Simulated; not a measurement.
**SiO₂: density, localisation and related maps**

The calculation's input:

```
crystal:
  lattice:
    - [1.3428356052, 0.7752864982, 4.8773013336]
    - [-1.3428356052, 0.7752864982, 4.8773013336]
    - [0.0, -1.5505729963, 4.8773013336]
  atoms:
    - { symbol: Si, position: [0.5, 0.5, 0.5] }
    - { symbol: O, position: [0.8959425424, 0.8959425424, 0.8959425424] }
    - { symbol: O, position: [0.1040574576, 0.1040574576, 0.1040574576] }
basis:
  ecutwfc: 420
kpoints:
  mp_grid: { grid: [12, 12, 12] }
hamiltonian:
  xc: pbe
  dispersion: d3bj
scf:
  occupations: { method: gaussian, width: 0.02 }
output:
  forces: true
  stress: true
  eigenvalues: true
  write_density: true
  write_potential: true
  elf: true
  volumetric_format: npy
relax:
  adjacent_minimum: "off"
  f_tol: 0.01
  max_steps: 80
  cell: { stress_tol: 0.05 }
```

Launched as:

```sh
dft run input.yaml --threads 1 --pin off --max-ram 2560MiB --backend cpu --events-out ev --progress --plain --runs-dir out
```

Below, planes, directions and counts refer to the conventional cell (a = 2.69 Å, b = 2.69 Å, c = 14.70 Å, α = 90.00°, β = 90.00°, γ = 120.00°).

The fields are those of the relaxed geometry.

Space group R-3m; a structure generated by program, which may or may not match a known phase.

Computed with DFT PBE+D3(BJ), scalar-relativistic, plane waves, PAW.

The density is the valence pseudo-density of a PAW calculation; it isn't the true density close to the nuclei.

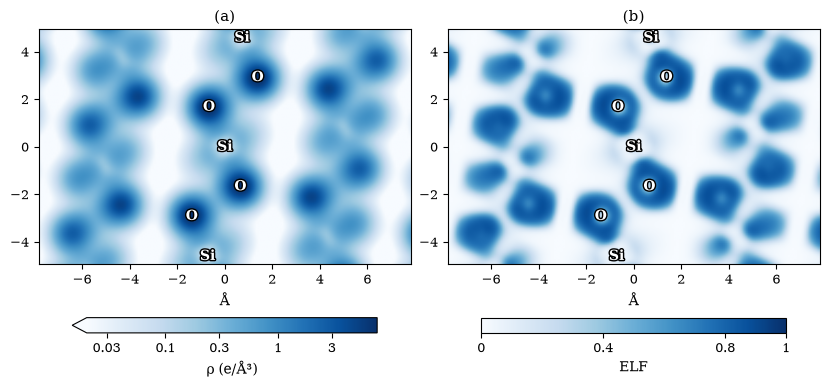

Figure 1. (a) valence charge density (pseudo); (b) electron localisation function on the (111) plane of the conventional cell.

Read the bonding off the picture.

Answer.
- The plane passes through Si and O nuclei.
- Atoms just off the plane (Si, 0.4 Å away and O, 0.4 Å away) can leave unmarked features too.
- Si–O (1.80 Å): ρ at the midpoint is about 0.9 e/Å³; the ELF peaks at about 0.85 between the atoms.
- Between the atoms the lowest density in this plane is 0.007 e/Å³.
- The ELF also peaks beside O, away from the bonds: lone-pair regions.

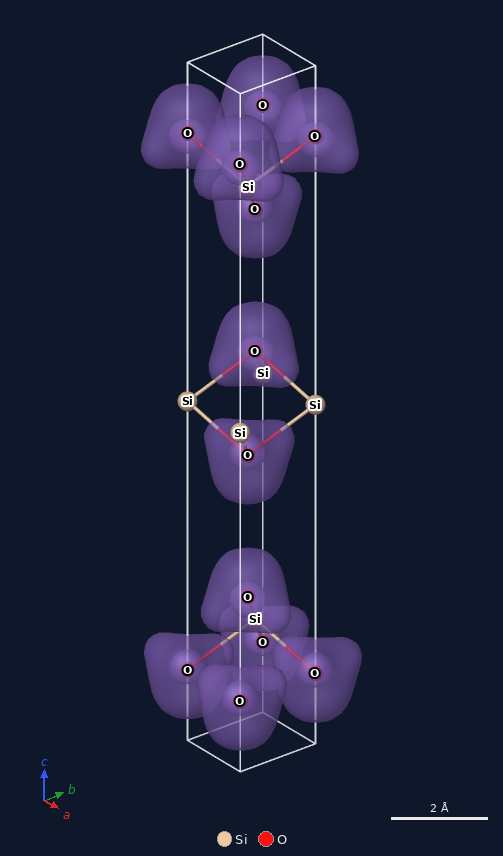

Figure 2. Isosurface of the electron localisation function at 0.7 (purple), seen at an oblique angle. Core shells and regions of very low density are left out. Sticks mark near contacts.

Describe the localisation domains.

Answer. The ELF exceeds this value in six regions on O in which the atom's valence shell and bonds are merged, counted in one cell of 9 atoms. Regions shared between cells count once.

Does the calculation make it a metal, or give it a gap?

Answer. It is gapped, with a Kohn–Sham gap of 6.2 eV at the computed k-points (the band edges may lie off the mesh, which would make the gap smaller).

Time and hardware: the PBE+D3(BJ) cell relaxation behind this (3 atoms in its input) needed 14 s of wall time on one thread of AMD EPYC 9R45 (Zen 5), with a peak memory of 0.4 GiB. The host was shared with other jobs. The program was a development build.
